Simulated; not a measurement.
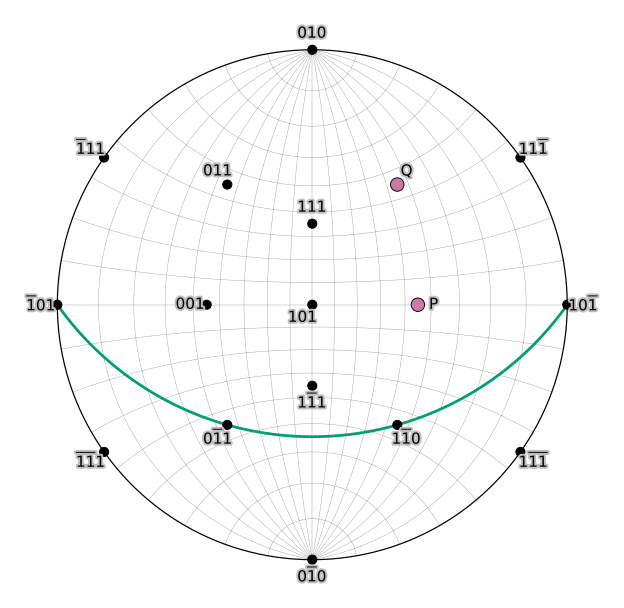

Stereographic projection of plane normals (upper hemisphere) centred on (1 0 1). Crystal: Mg, the input geometry of an electronic-structure calculation (not necessarily at equilibrium); the starting structure was generated, so it need not be a known form of this composition. Geometry calculated from the standardised cell; symmetry tolerance 0.002 Å.

a = 6.947 Å, b = 6.947 Å, c = 6.947 Å, α = 90.00°, β = 90.00°, γ = 90.00°.

### Index the poles marked P, Q.

P is (1 0 0), 45.0° from the centre; Q is (1 1 0), 60.0° from the centre.

### Which zone does the coloured great circle trace?

The zone [1 1 1]: its poles satisfy h + k + l = 0.

### What is the angle between the normals of (1 1 0) and (1 0 0), and what are their d_hkl = 1/|g|?

45.0°; d = 4.912 Å and 6.947 Å.

The run behind this (2 atoms in its input) took 2.2 s of wall time on 2 threads (processor not recorded). The program was a development build.
